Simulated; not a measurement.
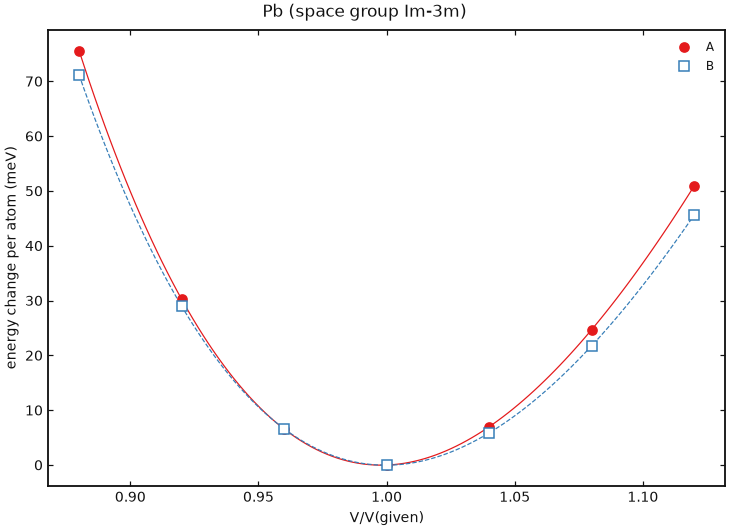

Plotted: energy change per atom against V/V(given), with one curve for each functional, for Pb (space group Im-3m). The labels are replaced by letters. In alphabetical order the cases are: PBE; r2SCAN.

Computed with an electronic-structure code: plane-wave DFT, scalar-relativistic PAW made under PBE with cores redone for the functional, no dispersion; the given relaxed cell is scaled uniformly, energy at zero smearing counts from the unscaled cell, pressure at the given Fermi-Dirac smearing is positive in compression. All runs: no spin polarisation.

- smearing width: 0.1 eV
- k mesh: 13×13×13

Which letter stands for which functional?

A: r2SCAN; B: PBE.

Time and hardware: 14 timed runs behind this needed 3 to 6.5 s of wall time each (median 4.6 s), on one thread of Intel Xeon Platinum 8259CL (Skylake/Cascade Lake). The hosts were shared with other jobs. The program was a development build.
